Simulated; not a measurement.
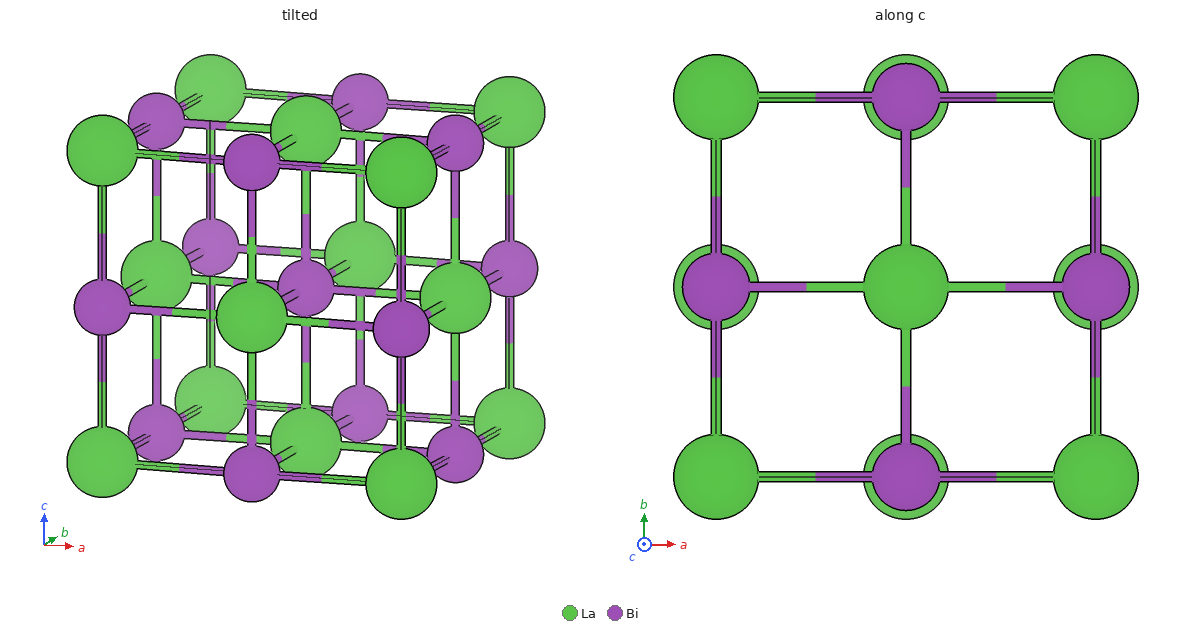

The figure gives a ball-and-stick picture of the atoms, viewed slightly off an axis and along the c axis. Lines trace the edges of the drawn cell (a repeat of the simulation cell). Cell: a = 6.662 Å, b = 6.662 Å, c = 6.662 Å, α = 90.00°, β = 90.00°, γ = 90.00°.

Its composition is LaBi. Strictly the space group is I4mm (No. 107, within 0.01 Å). It is a distorted form of a face-centred cubic structure, space group Fm-3m (No. 225) within 0.25 Å: rock salt (NaCl type). The cell has 8 atoms, namely 4 La, 4 Bi. Around each La lie six Bi in an octahedral arrangement at about 3.3 Å. Bi bonds to six La in an octahedral arrangement at about 3.3 Å. The bonds build a three-dimensional framework.

It goes back to a structure type known for this compound. The cell was then strained or its atoms displaced on purpose. It went into a calculation with the program.

Timing: a run of the r2SCAN single point behind this (2 atoms in its input) took 23 s on 2 threads of Arm Neoverse V1, with a peak memory of 0.62 GiB. The host was shared, so the time is rough. The program was a development build.
